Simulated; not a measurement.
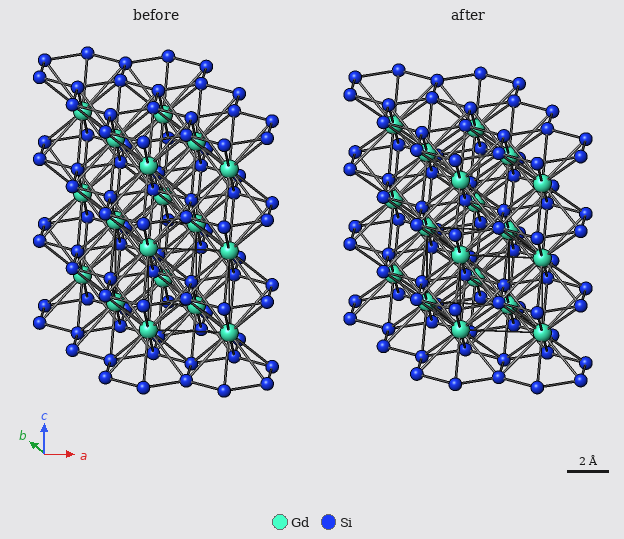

The structure of solid GdSi2 (built on the AlB2 type) before (left) and after (right) a relaxation, at one scale.

A ball-and-stick model of the cell of the calculation, repeated 1 × 2 × 2 with one cell outlined, seen from a free direction.

These are results of DFT PBEsol, scalar-relativistic, plane waves, PAW, not measurements. Settings: plane-wave cutoff 420 eV; k-point mesh 10 × 10 × 8; occupations gaussian; smearing width 0.05 eV; collinear spin; cell and atoms relaxed; force threshold 0.01 eV/Å; at most 60 steps.

Question: Summarise the run.

Answer: The atoms keep their places relative to the cell (all moves are under 0.005 Å). The volume changes by −6.3 %, with a = b 3.995 → 4.050 Å (+1.4 %), c 4.325 → 3.944 Å (−8.8 %). Among the contacts that change: Gd–Si 3.162 → 3.059 Å, Si–Si 2.306 → 2.338 Å. The space group stays P6/mmm (No. 191). Over 4 accepted moves (5 points after the start) the energy falls by 55.5 meV per atom. All forces vanish by symmetry, so only the cell relaxes. The pressure goes from −3.38 to −0.03 GPa. The SCF was repeated once at an unchanged geometry on a basis and grid sized afresh for the cell, which shifted the energy by 0.1 meV per atom at most.

Cost: the PBEsol cell relaxation behind this (3 atoms in its input) needed 33 s of wall time on 4 threads (processor not recorded). The program was a development build.
